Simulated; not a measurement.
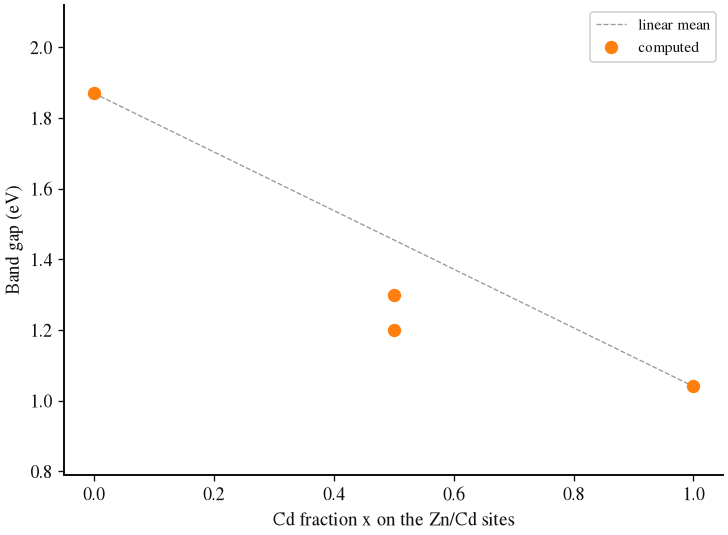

Band gap against composition for ordered alloys between ZnSe (x = 0) and CdSe (x = 1) on the zincblende lattice, each cell relaxed with r2SCAN. Gaps are the smallest over the k points computed, and direct or indirect in the zone of each ordered cell. Method: r2SCAN, built-in PAW set, no spin polarisation, no spin-orbit coupling.

> How large is the bowing?

With b = (linear mean − gap)/[x(1 − x)], the cells give 0.6 eV for ZnCdSe₂ (CuAu order) and 1.0 eV for ZnCdSe₂ (CuPt order). All lie under the line between the end compounds.

```
   cell     x  atoms         space group  volume (Å³/atom)  gap (eV)    kind
   ZnSe  0.00      2               F-43m             22.72      1.87  direct
ZnCdSe₂  0.50      4  P-4m2 (CuAu order)             25.65      1.30  direct
ZnCdSe₂  0.50      4    R3m (CuPt order)             25.70      1.20  direct
   CdSe  1.00      2               F-43m             28.87      1.04  direct
```

The end compounds differ by 8.3 % in lattice parameter (cube root of the volume). Small ordered cells aren't random alloys; their gaps depend on the ordering. CuPt order stacks the two kinds of atom in [111] layers, which folds L onto Γ and pushes the conduction edge down. Spin-orbit coupling is left out, which matters for Se. The PAW data sets were made with another functional. LDA, GGA and most meta-GGA functionals understate gaps. ZnCdSe₂: the cell was built by a generator and needn't be a form met in nature. The usual form of CdSe is wurtzite, though both occur.

Time and hardware: 4 timed runs behind this (r2SCAN single point; inputs of 2 to 4 atoms) took 3 to 67 s of wall time each, on 2 to 4 threads of Intel Xeon at 2.7 GHz (where recorded). Launch command of the longest: `dft run input.yaml --threads 2 --pin off --max-ram 2211MiB --backend cpu --events-out ev --progress --plain --runs-dir out`. Some hosts were shared, and the program was a development build.
